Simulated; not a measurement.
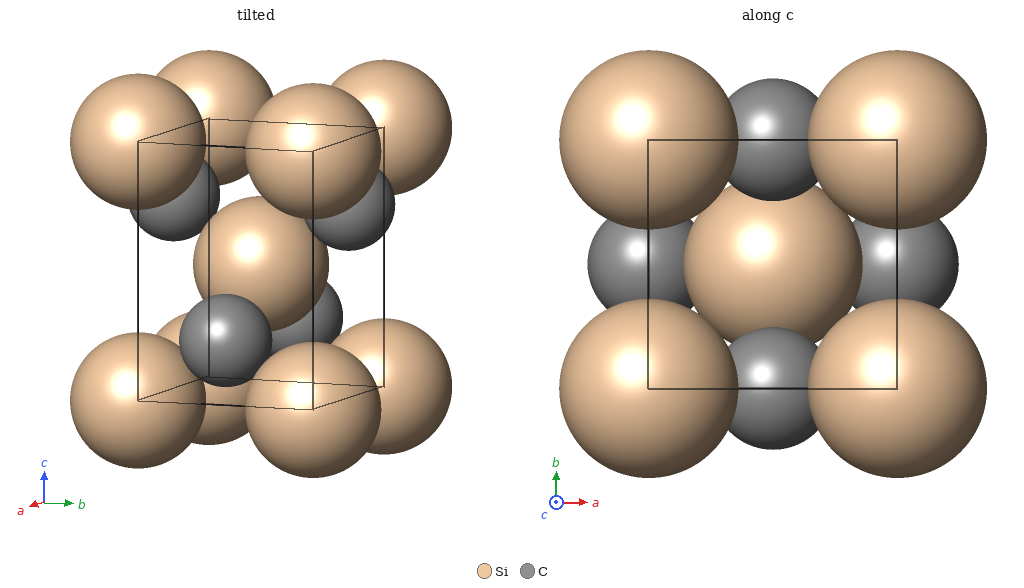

Space-filling drawing of the structure, looking slightly off an axis and along the c axis. The conventional unit cell is outlined; an atom on or near a face, edge or corner is repeated at each equivalent position.

SiC, space group I-4m2 (No. 119), a = 3.080 Å, b = 3.080 Å, c = 4.257 Å, α = 90.00°, β = 90.00°, γ = 90.00°. The model was built from a structure type filled with these elements by a generator (whether the compound takes this form wasn't checked). The cell was then strained or its atoms displaced on purpose. An electronic-structure calculation with the program was run on it.

This one geometry was computed with an electronic-structure code (DFT, plane waves, PAW) at three levels of theory: PBE, r2SCAN and HSE06. It was relaxed with r2SCAN and then strained.

Question: Which level gives the highest pressure at this volume, and what does that say about its equilibrium volume?

Answer: Highest: PBE (9.0 GPa), which points to the largest equilibrium volume. Lowest, with the smallest volume: HSE06 (4.3 GPa). Levels within 0.5 GPa of each other can't be told apart.

Question: How does the band gap change with the level of theory?

Answer: PBE: a gap of 1.10 eV, indirect; r2SCAN: a gap of 1.45 eV, indirect; HSE06: a gap of 1.96 eV, indirect.

Question: Collect the results in a table.

Answer:
| level | cutoff (eV) | k-mesh of the run's cell | gap (eV) | pressure (GPa) |
| --- | --- | --- | --- | --- |
| PBE | 420 | 10×10×10 | 1.10 | 9.0 |
| r2SCAN | 500 | 10×10×10 | 1.45 | 5.5 |
| HSE06 | 420 | 8×8×8 | 1.96 | 4.3 |

Gaps are taken on the k-mesh or band path of each run.

Wall times with 2 atoms in the input: PBE single point, 1.1 s; r2SCAN single point, 2.7 s; HSE06 single point, 21 s. They ran on 4 threads (processor not recorded). Launch command: `dft run input.yaml --threads 4 --pin off --max-ram 3686MiB --backend cpu --events-out ev --progress --plain --runs-dir out`. Each time covers all that its run computed. The program was a development build.
